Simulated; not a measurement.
**A series of single points on Be**

System: Be (Pm-3m, 1 atom in the cell).
Method: DFT, RPBE, plane waves (420 eV) with PAW, scalar-relativistic, no spin polarisation.

The 5 runs differ only in the geometry, by an even scaling of the cell at fixed fractional positions.

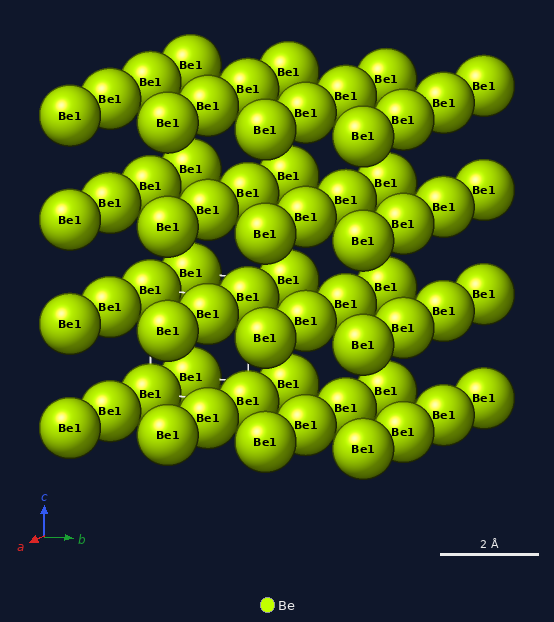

Figure 1. The structure of run 3 (spheres-only view of the cell of the calculation, repeated 3 × 3 × 3, seen slightly off an axis; atoms are numbered from 1 in the order of the input).

**Input of run 3**
```yaml
crystal:
  lattice:
    - [2.1618817852, 0.0, 0.0]
    - [0.0, 2.1618817852, 0.0]
    - [0.0, 0.0, 2.1618817852]
  atoms:
    - { symbol: Be, position: [0.0, 0.0, 0.0] }
hamiltonian:
  xc: rpbe
  pseudopotentials:
    kind: paw
    paw:
      Be: "pseudopotentials/Be.paw"
basis:
  ecutwfc: 420
  fft_grid_basis: typed
kpoints:
  mp_grid: { grid: [16, 16, 16], shift: [0, 0, 0] }
magnetization:
  spin_polarized: false
scf:
  occupations: { method: fermi_dirac, width: 0.1 }
  lower_state_search: "off"
output:
  stress: true
```

Command:
```bash
dft run input.yaml --threads 2 --pin off --max-ram 5120MiB --backend cpu --events-out ev --progress --plain --runs-dir out
```

Lattice vectors (Å) and fractional positions of run 3:
```
   2.161882    0.000000    0.000000
   0.000000    2.161882    0.000000
   0.000000    0.000000    2.161882
Be  0.000000  0.000000  0.000000
```

Run 4 differs from it as follows:
```diff
-    - [2.1618817852, 0.0, 0.0]
-    - [0.0, 2.1618817852, 0.0]
-    - [0.0, 0.0, 2.1618817852]
+    - [2.2484476644, 0.0, 0.0]
+    - [0.0, 2.2484476644, 0.0]
+    - [0.0, 0.0, 2.2484476644]
```

**Results, with one run withheld**

| run | volume per atom (Å³) | free energy per atom, from the lowest run given (meV) | pressure (GPa) |
| --- | --- | --- | --- |
| 1 | 9.262 | 38.08 | 11.67 |
| 2 | 9.683 | 13.57 | 7.12 |
| 3 | 10.104 | 0.00 | 3.32 |
| 4 | 11.367 | ? | ? |
| 5 | 11.788 | 24.04 | −6.72 |

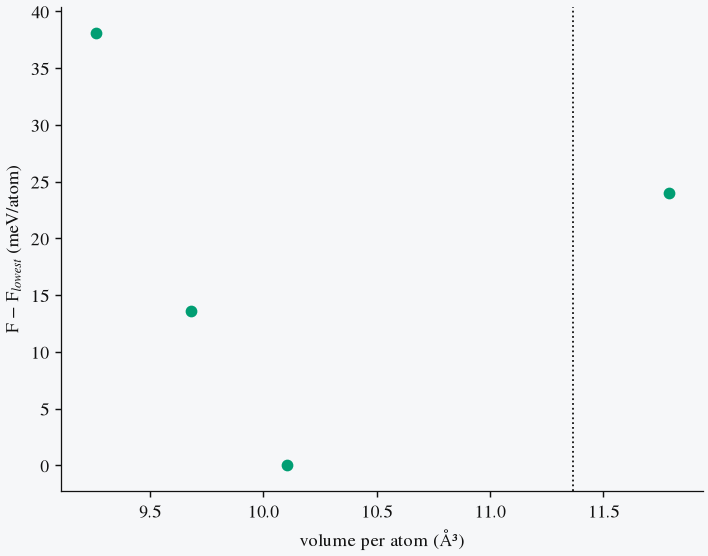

Figure 2. Free energy per atom of the runs given; the dotted line marks run 4.

Estimate the energy of run 4 from the others.

A quadratic polynomial in V^(−2/3) (the Birch–Murnaghan form), fitted to the 4 runs given, misses them by at most 0.14 meV per atom. With x = V^(−2/3) − 0.21347 Å⁻², it reads F = −0.57377 + 1292 x + 1.2242e+05 x² (meV per atom). At run 4 it gives 9.23 meV per atom, and the run itself gives 8.82. The slope of the fit gives a pressure −dF/dV of −4.73 GPa there, and the run prints −4.81 GPa. The two needn't agree exactly: the fit is approximate, and the printed stress carries an error of its own. The fit has its minimum at 10.527 Å³ per atom, where V d²F/dV² gives 71.8 GPa: the bulk modulus at this level, since symmetry fixes the shape and the positions.

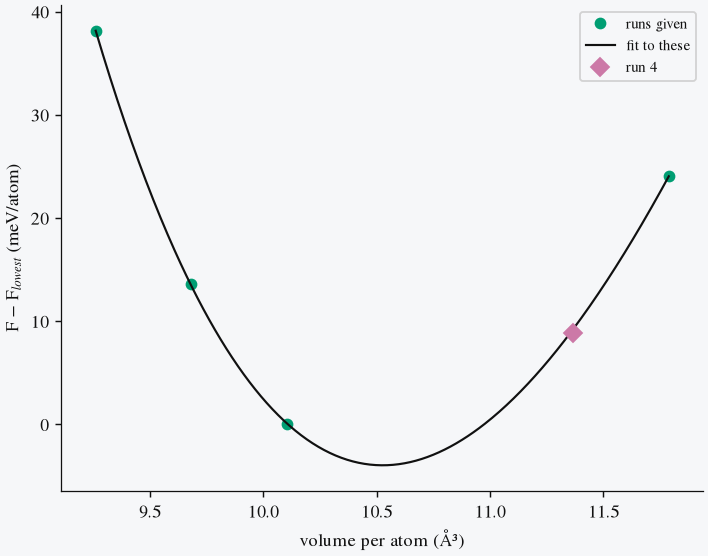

Figure 3. The fit and the withheld run.

**Output, shortened to warnings, some set-up lines, iterations and results (run 4)**
```
Basis set: ecut = 420 eV, 251 PW (Γ)
Symmetry: 48 space group operations
k-points: 165 of 4096
Initial density: superposition of atomic densities (neutral atoms: chi_scale 0, normalization atom), corrected by the library's trained network
[...]
SCF iter   1: F=—  HF=-92.699670 eV  |F-HF|=—  |Δ(HF+E_count)|=         —  Δρ=2.00e-3  dr2=3.75e-4  ethr=1.77e-3  ⟨swp⟩=4.7  Hψ=7812  notcnv=0
SCF iter   2: F=—  HF=-92.699640 eV  |F-HF|=—  |Δ(HF+E_count)|=   2.99e-5  Δρ=9.50e-4  dr2=8.16e-5  ethr=1.88e-5  ⟨swp⟩=1.1  Hψ=2155  notcnv=0
SCF iter   3: F=—  HF=-92.699632 eV  |F-HF|=—  |Δ(HF+E_count)|=   8.01e-6  Δρ=3.99e-5  dr2=1.12e-7  ethr=4.08e-6  ⟨swp⟩=1.1  Hψ=1105  notcnv=0
SCF iter   4: F=-92.699632 eV  HF=-92.699632 eV  |F-HF|=5.14e-10  |Δ(HF+E_count)|=   5.92e-8  Δρ=3.57e-6  dr2=1.57e-9  ethr=5.59e-9  ⟨swp⟩=1.9  Hψ=1249  notcnv=0
SCF iter   5: F=-92.699632 eV  HF=-92.699632 eV  |F-HF|=4.41e-12  |Δ(HF+E_count)|=  4.86e-10  Δρ=4.68e-7  dr2=2.52e-11  ethr=7.87e-11  ⟨swp⟩=1.0  Hψ=1088  notcnv=0
SCF iter   6: F=-92.699632 eV  HF=-92.699632 eV  |F-HF|=5.68e-14  |Δ(HF+E_count)|=  4.66e-12  Δρ=3.96e-8  dr2=1.81e-13  ethr=1.26e-12  ⟨swp⟩=1.0  Hψ=2258  notcnv=0
SCF 1 converged in 6 iterations: F = -92.699632 eV  dr2 = 1.81e-13
SCF converged after 6 iterations
Free energy (F): -92.699632 eV
Harris-Foulkes:  -92.699632 eV  (|F-HF|=5.68e-14)
Internal energy: -92.687076 eV  (E = F + TS)
E sigma→0 (E₀):  -92.693354 eV
Entropy (-TS):   -0.012556 eV (-12.556 meV/atom)
Fermi energy:    4.866095 eV
--- Per-component energies (eV) ---
  E_band       = 2.406754
  E_kinetic    = 16.934412
  E_local      = 0.433177  (includes V_loc(G=0)·N_el)
  E_nonlocal   = 4.875125
  E_hartree    = 0.082614
  E_xc         = -18.217124
  E_vxc        = -18.687158  (∫ρ·V_xc dr)
  E_paw        = -60.447226  (= ΣΔE_a)
  E_vpaw       = -1.314029  (= ΣTr[D̂ρ^β])
  E_aug_tail   = -0.000001  (compensation charges beyond the density's cutoff)
  E_ewald      = -36.341587
  E_core_change = -0.006466  (= ΣΔE_core)
  E_smearing   = -0.012556  (= −TS)
  E_closure    = 0.000000  (closes the sum)
  Σ components = -92.699632   (vs F -92.699632, Δ=0.00e0)
--- Stress (GPa, compression-positive) ---
       -4.814195       0.000000      -0.000000
        0.000000      -4.814195       0.000000
        0.000000       0.000000      -4.814195
  P = ⅓ Tr σ = -4.8142 GPa (-48.142 kbar)
```

Run times: 5 timed runs behind this (RPBE equation of state) took 0.51 to 0.54 s of wall time each (median 0.53 s), on 2 threads of Arm Neoverse V1. The hosts were shared, and the program was a development build.
